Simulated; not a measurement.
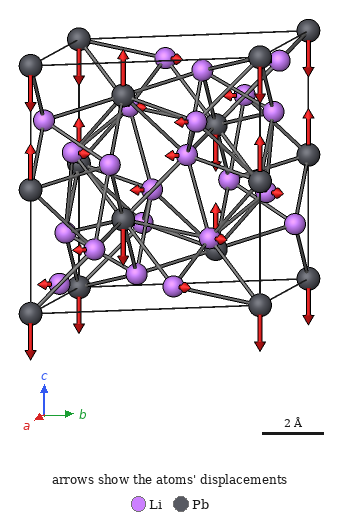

The lowest optical mode of solid Li3Pb (a generated structure), space group R-3c (No. 167), at the zone centre. Displacements are drawn as red arrows; their common scale and sign are arbitrary. The picture is a ball-and-stick view of the conventional cell (3 times the calculation's cell), seen slightly off an axis. Lengths and directions refer to the drawn axes.

Computed with an electronic-structure code, DFT PBE, scalar-relativistic, plane waves, PAW. (plane-wave cutoff 420 eV; k-point mesh 6 × 6 × 6; occupations fermi dirac; smearing width 0.15 eV; no spin polarisation)

The frequencies depend somewhat on the k-mesh and the smearing.

Q: Is this crystal at a minimum with respect to the drawn distortion?

A: Yes: this softest mode has a real frequency, and so have all others here. That speaks for this wave vector alone: the rest of the zone isn't judged here. This is the A₁u mode at 28 cm⁻¹, the lowest optical level, silent by symmetry (neither infrared- nor Raman-active). Atoms of one kind move against one another, with no net shift of any sublattice; the kinetic energy is shared as Pb 98 %, Li 2 %.

The PBE phonon run behind this took 9.1 min (wall time) on one thread of Arm Neoverse V1, with a peak memory of 1.7 GiB. The command was `dft run input.yaml --threads 1 --pin off --max-ram 2048MiB --backend cpu --events-out ev --progress --plain --runs-dir out`. The host was shared, and the program was a development build.
